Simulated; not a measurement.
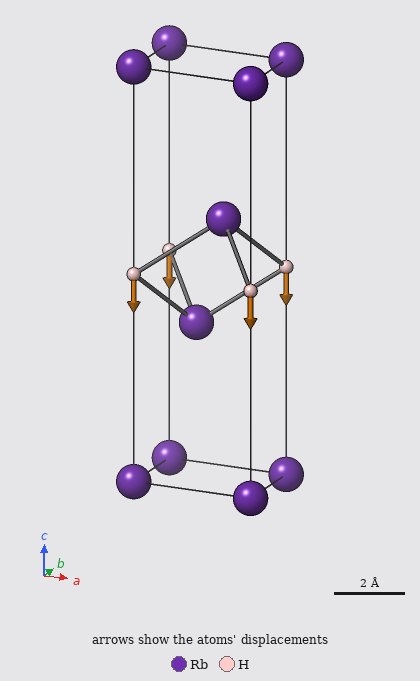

One vibrational mode of crystalline Rb3H (a generated structure) at the zone centre. Displacements are drawn as orange arrows; their common scale and sign are arbitrary. A ball-and-stick model of the cell of the calculation, seen slightly off an axis.

The calculation used DFT PBE, scalar-relativistic, plane waves, PAW. (plane-wave cutoff 420 eV; k-point mesh 12 × 12 × 4; occupations fermi dirac; smearing width 0.15 eV; no spin polarisation)

The frequencies depend somewhat on the k-mesh and the smearing.

Q: What mode is this, and where does it lie in the spectrum?

A: This is the A₂u mode at 35.4 meV, optical level 5 of 6, counted from below, infrared-active by symmetry. The Rb (1a) atoms stay at rest; the Rb (2d) atoms hardly move; the H sublattice moves as a whole against them, along c. In this calculation the crystal has no gap, so free carriers would screen its infrared response.

Run time: the PBE phonon run behind this took 27 min of wall time on one thread of Arm Neoverse N1, with a peak memory of 1.8 GiB. The host was shared, and the program was a development build.
